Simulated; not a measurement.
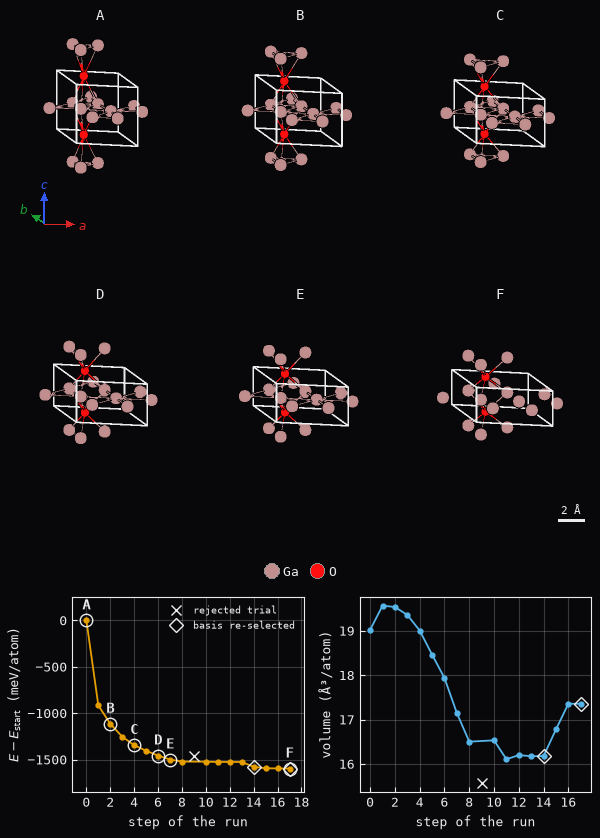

Frames of a relaxation of a crystal of Ga4O (a generated structure, set up in P-6m2) (coarse preliminary run), marked on the history of the run. Style: ball-and-stick. Shown: the cell of the calculation, slightly off an axis.

Theory: DFT PBE, scalar-relativistic, plane waves, PAW. (plane-wave cutoff 420 eV; k-point mesh 6 × 6 × 4; occupations gaussian; smearing width 0.1 eV; no spin polarisation; cell and atoms relaxed; force threshold 0.04 eV/Å; at most 70 steps)

Q: What happens along the run?

A: The largest moves relative to the cell, 0.35 Å, are those of Ga atoms. O stays in place. The drawn cell changes as follows: a = b 4.842 → 6.005 Å (+24.0 %), c 4.684 → 2.779 Å (−40.7 %); the volume changes by −8.8 %. Some distances before and after: Ga–Ga 1.992 → 3.076 Å, Ga–Ga 2.434 → 3.003 Å, Ga–O 2.609 → 2.255 Å. The space group stays P-6m2 (No. 187). After 14 accepted moves (17 points after the start) the energy has fallen by 1597 meV per atom. Largest force component: 12 eV/Å at the start, 0.015 eV/Å at the end. Pressure: 29.09 GPa at the start and −0.09 GPa at the end. The line search rejected the trial step at point 9 of the run, counted from 0. The SCF was repeated twice at an unchanged geometry on a basis and grid sized afresh for the cell, which shifted the energy by 52.0 meV per atom at most. Cost: 4.7 min on 1 thread of Intel(R) Xeon(R) Processor @ 2.50GHz (Skylake/Cascade Lake) (shared host), peak memory 0.39 GiB. Energy changes below include the shifts from bases selected anew. From step 0 to 2: Ga atoms move most (0.17 Å), volume +2.7 %, energy −1114 meV per atom. From step 2 to 4: Ga atoms move most (0.06 Å), volume −2.7 %, energy −230 meV per atom. From step 4 to 6: Ga atoms move most (0.04 Å), volume −5.6 %, energy −113 meV per atom. From step 6 to 7: Ga atoms move most (0.03 Å), volume −4.4 %, energy −42.4 meV per atom. From step 7 to 17: Ga atoms move most (0.02 Å), volume +1.2 %, energy −98.1 meV per atom.

Limits of the set-up: without a dispersion correction the spacing of layers or molecules that only dispersion holds together is unreliable.
